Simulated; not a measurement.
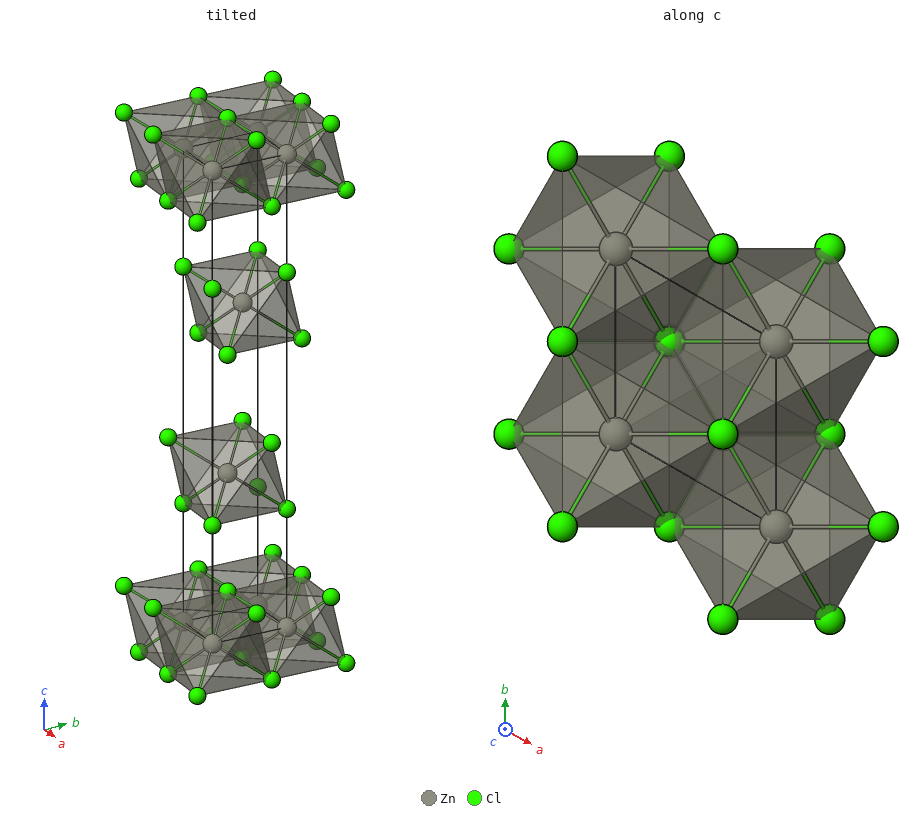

Shown here is a polyhedral view of the crystal, taken slightly off an axis and along the c axis. The frame is the conventional unit cell; atoms at its boundary are shown with their periodic copies. A few atoms beyond the faces are included. Cell: a = 3.70 Å, b = 3.70 Å, c = 16.79 Å, α = 90.00°, β = 90.00°, γ = 120.00°.

About the cell: it is a generated cell, made by putting these elements into a known structure type (the compound may or may not exist in this form), and it is unrelaxed. It was run through an electronic-structure code as a DFT input.

**Notes on the structure:**

The stoichiometry is ZnCl2. The lattice is rhombohedral (trigonal R) and the space group R-3m (No. 166). Among the common structure types it is cadmium chloride (CdCl₂) type. Cell content 3 Zn, 6 Cl; Z = 3. The polyhedra are ZnCl6 octahedra; they share edges. Around each Zn lie six Cl in an octahedral arrangement at about 2.6 Å. Cl is linked to three Zn in a trigonal pyramidal arrangement at about 2.6 Å.

Method used: unnamed code, DFT, PAW plane waves, r2SCAN. It ran with a 500 eV plane-wave basis, k-points about 0.25 Å⁻¹ apart, Fermi-Dirac smearing of 0.04 eV, no spin polarisation.

**Predict the gap.**

An insulator at this level, with a gap of 4.11 eV on the k-mesh.

**What net charge does each kind of atom have (Bader)?**

Zn +1.23 e; Cl -0.61 e.

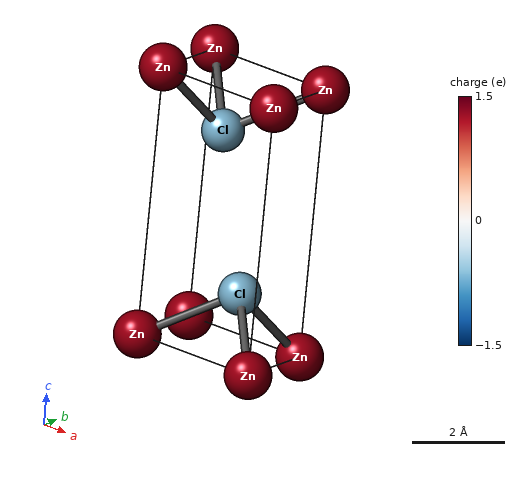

The atoms coloured by those charges. The run's cell of 3 atoms is drawn, so axes and origin can differ from the first picture.

**Does the calculation find this structure at rest?**

No. The largest force is 0.82 eV/Å, on Cl. The pressure is -4.7 GPa, so the cell would contract.

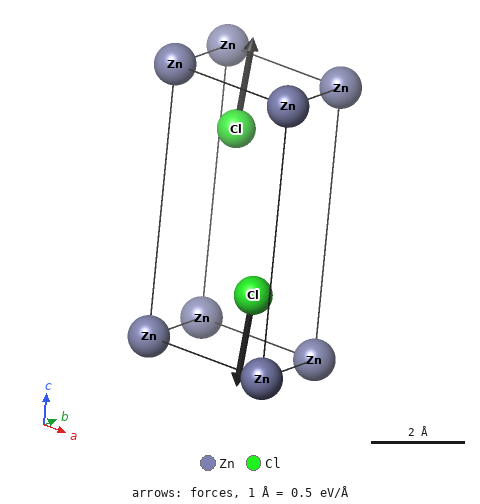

The forces as arrows. The run's cell of 3 atoms is drawn, so axes and origin can differ from the first picture.

The run behind this (3 atoms in its input) took 44 s of wall time on one thread (processor not recorded). The program was a development build.
